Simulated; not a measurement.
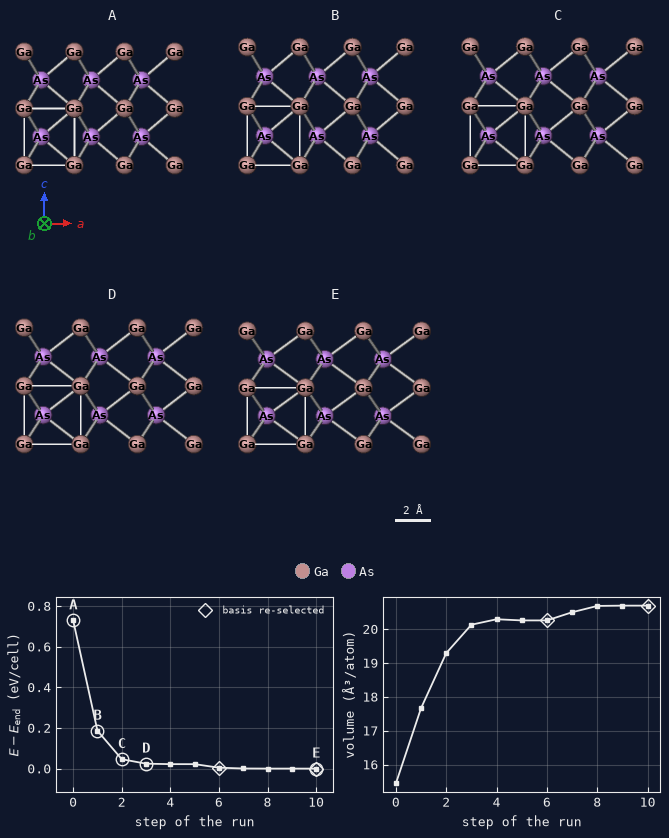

Frames of a relaxation of crystalline GaAs (a generated structure, set up in P-6m2), marked on the history of the run. Style: ball-and-stick. Shown: the cell of the calculation, repeated 3 × 1 × 2 with one cell outlined, along the b axis.

Case: cell and atoms relaxed from a first guess.

Method: DFT, PBE, PAW with the program's default frozen-core files, scalar-relativistic.

The input:
```yaml
crystal:
  lattice:
    - [3.3138433904, 0.0, 0.0]
    - [-1.6569216952, 2.8698725602, 0.0]
    - [0.0, 0.0, 3.2475665225]
  atoms:
    - { symbol: Ga, position: [0.0, 0.0, 0.0] }
    - { symbol: As, position: [0.3333333333, 0.6666666667, 0.5] }
kpoints:
  mp_grid: { grid: [13, 13, 11] }
scf:
  occupations: { method: fermi_dirac, width: 0.05 }
hamiltonian:
  xc: pbe
  pseudopotentials: { kind: paw }
output:
  forces: true
  stress: true
relax:
  f_tol: 0.005
  max_steps: 80
  cell: {}
```

Command:
```bash
dft run input.yaml --threads 1 --pin off --max-ram 2048MiB --backend cpu --events-out ev --progress --plain --runs-dir out
```

**What happens along the run?**

The atoms keep their places relative to the cell (all moves are under 0.005 Å). Cell: a = b 3.314 → 3.840 Å (+15.9 %), c 3.248 → 3.240 Å (−0.2 %). Volume +34.0 %. Near-neighbour distances that change, for instance: As2–As2 3.314 → 3.840 Å, Ga1–As2 2.509 → 2.746 Å. Bond angles that change, for instance: Ga1–As2–Ga1 80.6° → 72.3°, As2–Ga1–As2 80.6° → 72.3°, As2–Ga1–As2 82.6° → 88.7°. The space group stays P-6m2 (No. 187). Over 8 accepted moves (10 points after the start) the energy falls by 0.729 eV per cell of the calculation. All forces vanish by symmetry, so only the cell relaxes. Pressure: 30.48 GPa at the start and −0.01 GPa at the end. At 2 points the geometry stayed and the basis and grid were re-selected for the new cell (energy shift of 17.4 meV per cell of the calculation at most each time). Energy changes below include the shifts from bases selected anew. From step 0 to 1: volume +14.4 %, energy −0.543 eV per cell of the calculation. From step 1 to 2: volume +9.2 %, energy −0.140 eV per cell of the calculation. From step 2 to 3: volume +4.3 %, energy −22.2 meV per cell of the calculation. From step 3 to 10: volume +2.8 %, energy −24.2 meV per cell of the calculation.

| step | E − E(0), meV/atom | pressure, GPa | volume, Å³/atom | note |
| --- | --- | --- | --- | --- |
| 0 | 0.00 | 30.48 | 15.443 |  |
| 1 | -271.46 | 10.91 | 17.667 |  |
| 2 | -341.37 | 3.00 | 19.292 |  |
| 3 | -352.49 | 0.23 | 20.131 |  |
| 4 | -353.55 | -0.15 | 20.292 |  |
| 5 | -353.58 | -0.03 | 20.257 |  |
| 6 | -362.27 | 0.79 | 20.257 | same geometry, new basis |
| 7 | -364.24 | 0.50 | 20.499 |  |
| 8 | -364.49 | 0.00 | 20.685 |  |
| 9 | -364.49 | -0.01 | 20.694 |  |
| 10 | -364.59 | -0.01 | 20.694 | same geometry, new basis |

Timing: the run behind this (2 atoms in its input) needed 25 s (wall time) on one thread of AMD EPYC 9R45 (Zen 5), with a peak memory of 0.46 GiB. The host was shared, so the time is rough. The program was a development build.
